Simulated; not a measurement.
# Run report: Al, geometry relaxation

The run: geometry relaxation of Al (P6₃/mmc, 4 atoms in the cell). Method and program: DFT PBE, scalar-relativistic, plane waves, PAW, no spin polarisation.

The structure was made by a generator, so it may or may not be a known phase.

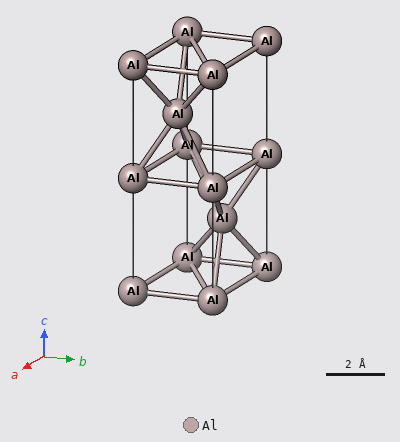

Figure 1. The starting structure (ball-and-stick view of the cell of the calculation, seen at an oblique angle). An atom can appear more than once, as a periodic image. Near neighbours in the periodic cell (some may lie outside the picture): Al has 12 Al at 2.84 to 2.89 Å.

Key numbers:

| quantity | value |
| --- | --- |
| outcome | converged |
| space group (tolerance 0.01 Å) | P6₃/mmc (194) |
| electrons treated | 12 |
| free energy | −2149.9644 eV |
| Fermi energy | 7.901 eV |
| gap on the k-point mesh | none (metallic) |
| pressure | −0.03 GPa |
| final volume | 66.23 Å³ |
| largest force (length of the vector) at the end | under 0.001 eV/Å |
| final cell | a = 2.855 Å, b = 2.855 Å, c = 9.385 Å, α = 90.00°, β = 90.00°, γ = 120.00° |
| hardware | 1 thread of Intel Xeon @ 2.70GHz, 189 GiB of memory available, shared host |
| wall time | 21 s |
| peak memory | 0.42 GiB |

Input file:
```yaml
crystal:
  lattice:
    - [2.8405892829, 0.0, 0.0]
    - [-1.4202946414, 2.4600224807, 0.0]
    - [0.0, 0.0, 9.4960250402]
  atoms:
    - { symbol: Al, position: [0.0, 0.0, 0.5] }
    - { symbol: Al, position: [0.6666666667, 0.3333333333, 0.75] }
    - { symbol: Al, position: [0.0, 0.0, 0.0] }
    - { symbol: Al, position: [0.3333333333, 0.6666666667, 0.25] }
basis:
  ecutwfc: 420
kpoints:
  mp_grid: { grid: [18, 18, 6] }
hamiltonian:
  xc: pbe
scf:
  occupations: { method: gaussian, width: 0.1 }
output:
  forces: true
  stress: true
  eigenvalues: true
  write_density: true
  write_potential: true
  elf: true
  volumetric_format: npy
relax:
  adjacent_minimum: "off"
  f_tol: 0.01
  max_steps: 80
  cell: { stress_tol: 0.05 }
```

Run as:
```bash
dft run input.yaml --threads 1 --pin off --max-ram 2560MiB --backend cpu --events-out ev --progress --plain --runs-dir out
```

What the program printed:
```
Engine: dft, x86_64-unknown-linux-gnu
Pseudopotentials: kind: paw
Pseudopotential: Al, paw, valence charge 3, recommended cutoff 420 eV (normal), Al.paw
Functional definition: PBE
  parameter kappa = 0.804
  parameter beta = 0.06672455060314922
  exchange = pbe_x(kappa = kappa, mu = beta*pi^2/3)
  correlation = pbe_c(beta = beta)
Crystal: 4 atoms, lattice volume = 66.357 Å³
Basis set: ecut = 420 eV, 1303 PW (Γ), exchange–correlation on 40×40×128 points (8 copies of the dense FFT grid, shifted against one another)
Bands: 10, of which v1, the nominal top of the filled ones, is band 6 counted from 1 (5 counted from 0)
Symmetry: 24 space group operations
Space group: P63/mmc (ITA 194), of the structure as read, at distance tolerance 4.0e-5 Å
k-points: 148 of 1944
Non-local potential: Al, projectors of the file, l = 0: 2, l = 1: 2, l = 2: 1
PAW form: soft (Blöchl's): semilocal exchange-correlation on the pseudo side does not see the compensation charge
PAW one-centre angular grid: Al, 110 points (default); XC on 64 Gauss nodes
Initial density: superposition of atomic densities (neutral atoms: chi_scale 0, normalization atom), corrected by the library's trained network
Initial wavefunctions: pseudopotential atomic-orbital guess
Functional: x = pbe(κ = 0.804, μ = 0.2195149727645171), c = pbe(β = 0.06672455060314922)
SCF iter   1: F=—  HF=-2149.959509 eV  |F-HF|=—  |Δ(HF+E_count)|=         —  Δρ=1.08e-3  dr2=7.35e-4  ethr=1.77e-3  ⟨swp⟩=7.0  Hψ=12553  notcnv=0
preconditioner: auto → none  [metal: Δε(μ)=0.003 eV  Ē_g=7.343 eV  σ=0.100 eV  W_gap=0.02  n_scr=6 (ndim 8)  ℏωp=15.8 eV  f_vac=0.000  D(μ)=1.81/eV (n_scr^D=6)  sad-step TF]
SCF iter   2: F=—  HF=-2149.959648 eV  |F-HF|=—  |Δ(HF+E_count)|=   1.39e-4  Δρ=6.23e-4  dr2=2.61e-4  ethr=6.13e-6  ⟨swp⟩=1.6  Hψ=2886  notcnv=0
SCF iter   3: F=—  HF=-2149.959648 eV  |F-HF|=—  |Δ(HF+E_count)|=   4.95e-7  Δρ=1.11e-4  dr2=1.67e-5  ethr=2.17e-6  ⟨swp⟩=2.1  Hψ=2113  notcnv=0
SCF iter   4: F=—  HF=-2149.959651 eV  |F-HF|=—  |Δ(HF+E_count)|=   2.63e-6  Δρ=5.24e-5  dr2=1.78e-6  ethr=1.39e-7  ⟨swp⟩=2.1  Hψ=2074  notcnv=0
SCF iter   5: F=—  HF=-2149.959651 eV  |F-HF|=—  |Δ(HF+E_count)|=   9.87e-8  Δρ=1.81e-5  dr2=3.02e-7  ethr=1.49e-8  ⟨swp⟩=1.0  Hψ=1432  notcnv=0
SCF iter   6: F=-2149.959651 eV  HF=-2149.959651 eV  |F-HF|=1.90e-9  |Δ(HF+E_count)|=   2.53e-9  Δρ=2.51e-6  dr2=5.16e-9  ethr=8.33e-10  ⟨swp⟩=8.0  Hψ=8446  notcnv=0
SCF 1 converged in 6 iterations: F = -2149.959651 eV  dr2 = 5.16e-9
  greatest PAW one-centre occupation: 0.451 electrons in one spin orbital (limit 2), on the Al atom at site 2 (counted from 0), in its partial waves of l = 0
relax step   1: F+E_penalty+E_count = -2149.95965075 eV  Δ(F+E_penalty+E_count) = +0.000e0 eV  max|allowed force component| = 3.469e-17 eV/Å  Δτ_max = 0.0000 Å  P = -0.126 GPa  Ω = 66.357 Å³  (6 SCF iters, dr2 threshold 1.00e-7 eV, accepted)
Crystal: 4 atoms, lattice volume = 66.125 Å³
Initial density: handed on by an earlier stage of this run
Initial wavefunctions: those handed on with the density
iter 1 solved again at ethr=6.03e-6 eV; its pass at ethr=3.10e-3 eV (dr2=7.23e-4 eV) is discarded
SCF iter   1: F=—  HF=-2149.964646 eV  |F-HF|=—  |Δ(HF+E_count)|=         —  Δρ=9.59e-4  dr2=7.66e-4  ethr=6.03e-6  ⟨swp⟩=2.5  Hψ=11880  notcnv=0
preconditioner: auto → none  [metal: Δε(μ)=0.053 eV  Ē_g=7.348 eV  σ=0.100 eV  W_gap=0.29  n_scr=6 (ndim 8)  ℏωp=15.8 eV  f_vac=0.000  D(μ)=1.46/eV (n_scr^D=4)]
SCF iter   2: F=—  HF=-2149.964434 eV  |F-HF|=—  |Δ(HF+E_count)|=   2.12e-4  Δρ=3.79e-4  dr2=1.18e-4  ethr=6.03e-6  ⟨swp⟩=1.0  Hψ=1480  notcnv=0
SCF iter   3: F=—  HF=-2149.964438 eV  |F-HF|=—  |Δ(HF+E_count)|=   3.50e-6  Δρ=3.04e-5  dr2=2.50e-6  ethr=9.83e-7  ⟨swp⟩=1.7  Hψ=2067  notcnv=0
iter 4 did not close the SCF: its close was put off for the readings that it lacked (scf_convergence_deferred on its scf_iter line)
SCF iter   4: F=-2149.964437 eV  HF=-2149.964437 eV  |F-HF|=5.19e-9  |Δ(HF+E_count)|=   6.65e-7  Δρ=9.58e-6  dr2=3.42e-8  ethr=2.08e-8  ⟨swp⟩=2.2  Hψ=2194  notcnv=0
iter 5 did not close the SCF: its close was put off for the readings that it lacked (scf_convergence_deferred on its scf_iter line)
SCF iter   5: F=-2149.964437 eV  HF=-2149.964437 eV  |F-HF|=4.98e-10  |Δ(HF+E_count)|=   7.72e-9  Δρ=8.52e-7  dr2=8.44e-10  ethr=2.85e-10  ⟨swp⟩=2.2  Hψ=2334  notcnv=0
SCF iter   6: F=-2149.964437 eV  HF=-2149.964437 eV  |F-HF|=5.00e-12  |Δ(HF+E_count)|=  1.14e-10  Δρ=1.06e-7  dr2=2.41e-12  ethr=7.03e-12  ⟨swp⟩=4.1  Hψ=6829  notcnv=0
SCF 2 converged in 6 iterations: F = -2149.964437 eV  dr2 = 2.41e-12
  greatest PAW one-centre occupation: 0.452 electrons in one spin orbital (limit 2), on the Al atom at site 2 (counted from 0), in its partial waves of l = 0
relax step   2: F+E_penalty+E_count = -2149.96443731 eV  Δ(F+E_penalty+E_count) = -4.787e-3 eV  max|allowed force component| = 3.932e-17 eV/Å  Δτ_max = 0.0000 Å  P = +0.099 GPa  Ω = 66.125 Å³  energy of the carried Pulay correction = +6.942e-5 eV  (6 SCF iters, dr2 threshold 4.00e-7 eV, accepted)
Crystal: 4 atoms, lattice volume = 66.232 Å³
iter 1 solved again at ethr=9.21e-9 eV; its pass at ethr=3.10e-3 eV (dr2=1.10e-6 eV) is discarded
SCF iter   1: F=—  HF=-2149.964378 eV  |F-HF|=—  |Δ(HF+E_count)|=         —  Δρ=4.32e-5  dr2=1.33e-6  ethr=9.21e-9  ⟨swp⟩=2.1  Hψ=11744  notcnv=0
preconditioner: auto → none  [metal: Δε(μ)=0.055 eV  Ē_g=7.340 eV  σ=0.100 eV  W_gap=0.30  n_scr=6 (ndim 8)  ℏωp=15.8 eV  f_vac=0.000  D(μ)=1.46/eV (n_scr^D=4)]
SCF iter   2: F=—  HF=-2149.964416 eV  |F-HF|=—  |Δ(HF+E_count)|=   3.77e-5  Δρ=2.06e-5  dr2=3.01e-7  ethr=9.21e-9  ⟨swp⟩=2.3  Hψ=2408  notcnv=0
SCF iter   3: F=—  HF=-2149.964415 eV  |F-HF|=—  |Δ(HF+E_count)|=   3.36e-7  Δρ=5.20e-6  dr2=7.99e-8  ethr=2.51e-9  ⟨swp⟩=2.2  Hψ=2168  notcnv=0
iter 4 did not close the SCF: its close was put off for the readings that it lacked (scf_convergence_deferred on its scf_iter line)
SCF iter   4: F=-2149.964415 eV  HF=-2149.964415 eV  |F-HF|=7.09e-10  |Δ(HF+E_count)|=   2.20e-8  Δρ=9.92e-7  dr2=1.24e-9  ethr=6.66e-10  ⟨swp⟩=2.0  Hψ=2080  notcnv=0
iter 5 did not close the SCF: its close was put off for the readings that it lacked (scf_convergence_deferred on its scf_iter line)
SCF iter   5: F=-2149.964415 eV  HF=-2149.964415 eV  |F-HF|=2.27e-12  |Δ(HF+E_count)|=  2.45e-10  Δρ=2.15e-7  dr2=3.06e-11  ethr=1.03e-11  ⟨swp⟩=2.2  Hψ=2123  notcnv=0
SCF iter   6: F=-2149.964415 eV  HF=-2149.964415 eV  |F-HF|=4.55e-13  |Δ(HF+E_count)|=  9.09e-13  Δρ=1.69e-8  dr2=2.08e-13  ethr=1.00e-12  ⟨swp⟩=3.7  Hψ=5761  notcnv=0
SCF 3 converged in 6 iterations: F = -2149.964415 eV  dr2 = 2.08e-13
relax step   3: F+E_penalty+E_count = -2149.96441545 eV  Δ(F+E_penalty+E_count) = +2.186e-5 eV  max|allowed force component| = 4.857e-17 eV/Å  Δτ_max = 0.0000 Å  P = -0.028 GPa  Ω = 66.232 Å³  energy of the carried Pulay correction = +2.305e-5 eV  (6 SCF iters, accepted)
Initial wavefunctions: pseudopotential atomic-orbital guess (no wavefunctions were taken with the density)
iter 1 solved again at ethr=4.93e-8 eV; its pass at ethr=3.10e-3 eV (dr2=5.92e-6 eV) is discarded
SCF iter   1: F=—  HF=-2149.964389 eV  |F-HF|=—  |Δ(HF+E_count)|=         —  Δρ=1.28e-5  dr2=1.55e-8  ethr=4.93e-8  ⟨swp⟩=3.0  Hψ=16887  notcnv=0
SCF iter   2: F=—  HF=-2149.964427 eV  |F-HF|=—  |Δ(HF+E_count)|=   3.88e-5  Δρ=6.27e-6  dr2=8.64e-9  ethr=1.29e-10  ⟨swp⟩=2.0  Hψ=2406  notcnv=0
SCF iter   3: F=—  HF=-2149.964427 eV  |F-HF|=—  |Δ(HF+E_count)|=   1.32e-8  Δρ=3.92e-6  dr2=1.06e-9  ethr=7.20e-11  ⟨swp⟩=2.0  Hψ=2058  notcnv=0
SCF iter   4: F=—  HF=-2149.964427 eV  |F-HF|=—  |Δ(HF+E_count)|=   1.05e-8  Δρ=5.16e-7  dr2=1.04e-10  ethr=8.85e-12  ⟨swp⟩=2.0  Hψ=2374  notcnv=0
iter 5 did not close the SCF: its close was put off for the readings that it lacked (scf_convergence_deferred on its scf_iter line)
SCF iter   5: F=-2149.964427 eV  HF=-2149.964427 eV  |F-HF|=2.00e-11  |Δ(HF+E_count)|=  1.22e-10  Δρ=1.87e-7  dr2=3.85e-11  ethr=1.00e-12  ⟨swp⟩=1.0  Hψ=1480  notcnv=0
SCF iter   6: F=-2149.964427 eV  HF=-2149.964427 eV  |F-HF|=1.82e-12  |Δ(HF+E_count)|=  5.91e-12  Δρ=4.56e-8  dr2=1.80e-12  ethr=1.00e-12  ⟨swp⟩=3.7  Hψ=5859  notcnv=0
SCF 4 converged in 6 iterations: F = -2149.964427 eV  dr2 = 1.80e-12
relax step   4: F+E_penalty+E_count = -2149.96442737 eV  Δ(F+E_penalty+E_count) = -1.192e-5 eV  max|allowed force component| = 5.464e-17 eV/Å  Δτ_max = 0.0000 Å  P = -0.028 GPa  Ω = 66.232 Å³  stress off target by 3.58e-2 GPa  SCF on the basis re-selected at this cell (its energy is not comparable with the rows above)  (6 SCF iters)
```

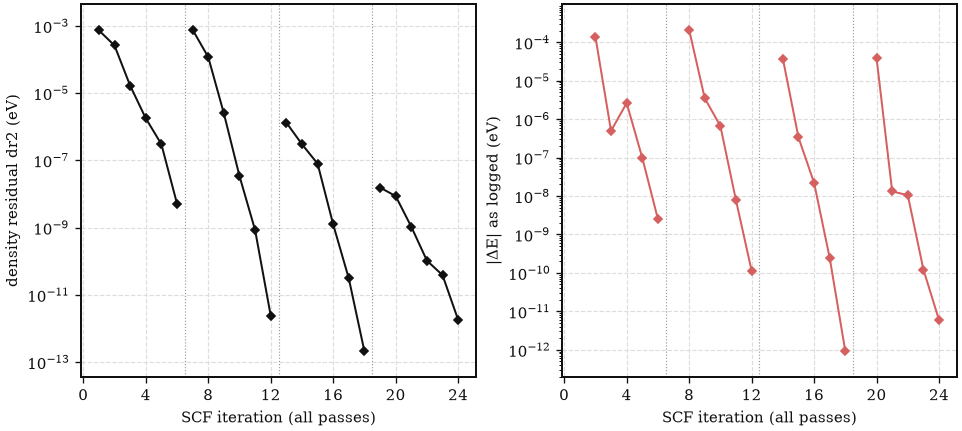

Figure 2. Convergence of the self-consistent field: density residual dr2 and size of the energy change against the SCF iteration. The dotted lines part the SCF passes of the relaxation: geometry steps, rejected trials and re-solves on a re-selected basis. The passes take 6, 6, 6 and 6 iterations.

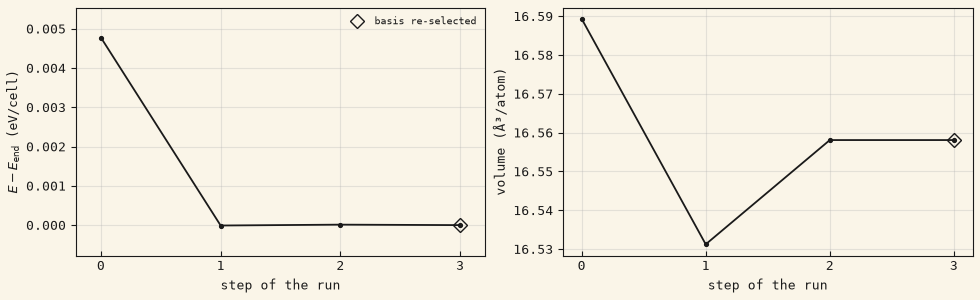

Figure 3. Progress of the relaxation, step by step (the first geometry is step 0 here and step 1 in the log).

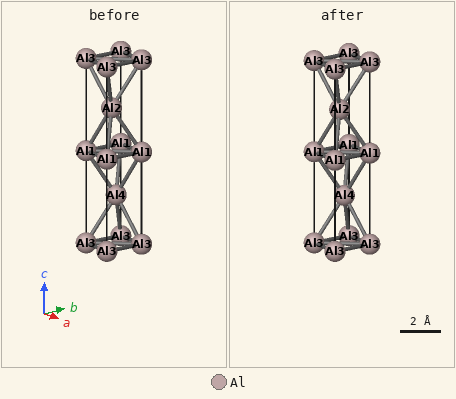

Figure 4. Before (left) and after (right) the relaxation, at one scale (ball-and-stick view of the cell of the calculation, seen slightly off an axis). No atom moves by more than 0.005 Å relative to the cell. The volume changes by −0.2 %, with a = b 2.841 → 2.855 Å (+0.5 %), c 9.496 → 9.385 Å (−1.2 %). Among the contacts that change: Al1–Al2 2.885 → 2.867 Å, Al1–Al1 2.841 → 2.855 Å. The space group stays P6_3/mmc (No. 194). The energy falls by 4.8 meV per cell of the calculation in 2 geometry steps. All forces vanish by symmetry, so only the cell relaxes. The pressure goes from −0.13 to −0.03 GPa. A last SCF at the same geometry on a re-selected plane-wave basis shifts the energy by next to nothing (0.0 meV per cell of the calculation). (Atoms are counted from 1 in the order of the input.)

```
basis re-selected at this cell: Δ(F+E_penalty+E_count) = -1.192e-5 eV, ΔP = -0.000 GPa vs the last step (what re-selecting the basis moved, of the pressure what is left beyond the Pulay correction that the steps carried, after the strain that the cell walked since its last selection, with what the two solves' SCF thresholds leave and, on support functions, any second-order correction that the steps lacked; it is no measure of the basis error at this ecutwfc). This SCF's stress stands 3.58e-2 GPa from its target on what of the cell is left free (relax.cell.stress_tol is 5.00e-2 GPa) and its largest allowed force component is 5.46e-17 eV/Å (relax.f_tol is 1.00e-2 eV/Å): within both
SCF converged after 6 iterations
Free energy (F): -2149.964427 eV
Harris-Foulkes:  -2149.964427 eV  (|F-HF|=1.82e-12)
Internal energy: -2149.957123 eV  (E = F + TS)
E sigma→0 (E₀):  -2149.960775 eV
Entropy (-TS):   -0.007304 eV (-1.826 meV/atom)
Fermi energy:    7.901019 eV
--- Per-component energies (eV) ---
  E_band       = 41.986007
  E_kinetic    = 90.782391
  E_local      = 39.361048  (includes V_loc(G=0)·N_el)
  E_nonlocal   = 41.356243
  E_hartree    = 0.397835
  E_xc         = -158.832498
  E_vxc        = -115.693779  (∫ρ·V_xc dr)
  E_paw        = -1869.313682  (= ΣΔE_a)
  E_vpaw       = -14.615556  (= ΣTr[D̂ρ^β])
  E_aug_tail   = -0.000009  (compensation charges beyond the density's cutoff)
  E_ewald      = -293.708450
  E_smearing   = -0.007304  (= −TS)
  E_closure    = 0.000000  (closes the sum)
  Σ components = -2149.964427   (vs F -2149.964427, Δ=0.00e0)
--- Forces (eV/Å), atoms counted from 1 ---
  atom   1  Al    -0.00000000     0.00000000    -0.00000000
  atom   2  Al    -0.00000000     0.00000000    -0.00000000
  atom   3  Al     0.00000000    -0.00000000     0.00000000
  atom   4  Al     0.00000000    -0.00000000     0.00000000
  max |Σ_I F_I| component: 9.25e-18 eV/Å
--- Stress (GPa, compression-positive) ---
       -0.024466       0.000000       0.000000
       -0.000000      -0.024466       0.000000
        0.000000       0.000000      -0.035827
  P = ⅓ Tr σ = -0.0283 GPa (-0.283 kbar)
--- Band table (eV; the first three rows and the last of 148) ---
  k-point 0: bands = ["-3.1970", "-1.5303", "-1.5236", "3.2996", "3.4498", "11.2050", "11.2161", "18.6222", "18.6222", "18.7953"]
  k-point 1: bands = ["-3.1503", "-2.0352", "-0.9286", "2.3413", "4.4903", "9.7211", "12.7632", "18.6587", "18.6587", "18.8327"]
  k-point 2: bands = ["-3.0104", "-2.4523", "-0.2412", "1.3955", "5.6823", "8.3007", "14.3693", "17.6522", "18.7674", "18.7674"]
  k-point 147: bands = ["4.9053", "4.9053", "5.0529", "5.0529", "5.0825", "5.0825", "7.7368", "7.7368", "8.3417", "8.3417"]
--- Relaxed structure (3 steps of the walk, 3 accepted, 1 SCFs on fresh bases) ---
  F+E_penalty+E_count = -2149.96442737 eV   max|allowed force component| = 5.464e-17 eV/Å   (the final SCF, on the basis selected at the relaxed cell)
  cell:  # Å, volume = 66.2324 Å³
    - [2.8546073076157845, -2.900997983356886e-11, -3.593510909807418e-30]
    - [-1.427303653782769, 2.472162446238474, 3.062305816137447e-19]
    - [0.0, 1.1820921531697353e-18, 9.385279066626433]
  atoms:
    - { symbol: Al, position: [3.1296361596292583e-34, 1.925929944387236e-34, 0.5000000000000001] }
    - { symbol: Al, position: [0.6666666666666669, 0.33333333333333326, 0.7500000000000002] }
    - { symbol: Al, position: [4.2910725757602335e-34, 2.670800697886097e-34, 7.394272402596691e-35] }
    - { symbol: Al, position: [0.33333333333333337, 0.6666666666666667, 0.25000000000000006] }
```

Trajectory as extended XYZ (Å, eV, eV/Å), 4 frames, from step=1 to step=4:
```
4
Lattice="2.8406 0.0000 0.0000 -1.4203 2.4600 0.0000 0.0000 0.0000 9.4960" Properties=species:S:1:pos:R:3:forces:R:3 step=1 energy=-2149.95965 pressure_GPa=-0.13
Al    0.0000    0.0000    4.7480    0.0000   0.0000   0.0000
Al    1.4203    0.8200    7.1220    0.0000   0.0000   0.0000
Al    0.0000    0.0000    0.0000    0.0000   0.0000   0.0000
Al    0.0000    1.6400    2.3740    0.0000   0.0000   0.0000
4
Lattice="2.8533 0.0000 0.0000 -1.4266 2.4710 0.0000 0.0000 0.0000 9.3789" Properties=species:S:1:pos:R:3:forces:R:3 step=2 energy=-2149.96444 pressure_GPa=0.10
Al    0.0000    0.0000    4.6894    0.0000   0.0000   0.0000
Al    1.4266    0.8237    7.0342    0.0000   0.0000   0.0000
Al    0.0000    0.0000    0.0000    0.0000   0.0000   0.0000
Al    0.0000    1.6473    2.3447    0.0000   0.0000   0.0000
4
Lattice="2.8546 0.0000 0.0000 -1.4273 2.4722 0.0000 0.0000 0.0000 9.3853" Properties=species:S:1:pos:R:3:forces:R:3 step=3 energy=-2149.96441 pressure_GPa=-0.03
Al    0.0000    0.0000    4.6926    0.0000   0.0000   0.0000
Al    1.4273    0.8241    7.0390    0.0000   0.0000   0.0000
Al    0.0000    0.0000    0.0000    0.0000   0.0000   0.0000
Al    0.0000    1.6481    2.3463    0.0000   0.0000   0.0000
4
Lattice="2.8546 0.0000 0.0000 -1.4273 2.4722 0.0000 0.0000 0.0000 9.3853" Properties=species:S:1:pos:R:3:forces:R:3 step=4 energy=-2149.96443 pressure_GPa=-0.03
Al    0.0000    0.0000    4.6926    0.0000   0.0000   0.0000
Al    1.4273    0.8241    7.0390    0.0000   0.0000   0.0000
Al    0.0000    0.0000    0.0000    0.0000   0.0000   0.0000
Al    0.0000    1.6481    2.3463    0.0000   0.0000   0.0000
```

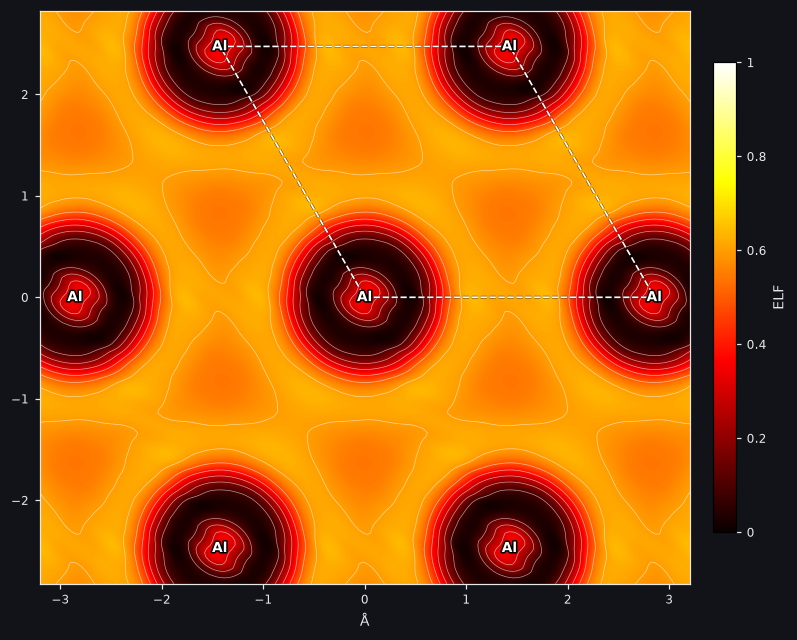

Figure 5. ELF on the (001) plane of the conventional cell. The section cuts through Al sites. The plotted fields are those of the smooth pseudo-waves, so they aren't physical inside the PAW spheres.

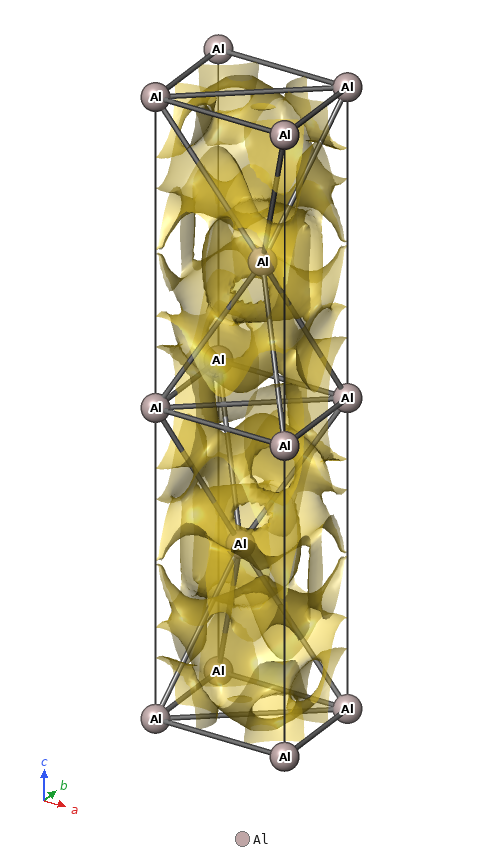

Figure 6. Isosurface of the ELF at 0.55 (yellow), seen slightly off an axis. Core shells and regions of very low density are left out. Sticks mark near contacts. The outline is the cell set on symmetry axes. Profiles from the grid: Al–Al (2.85 Å): the ELF is about 0.60 at the midpoint, as expected for nearly free electrons, as in a simple metal.
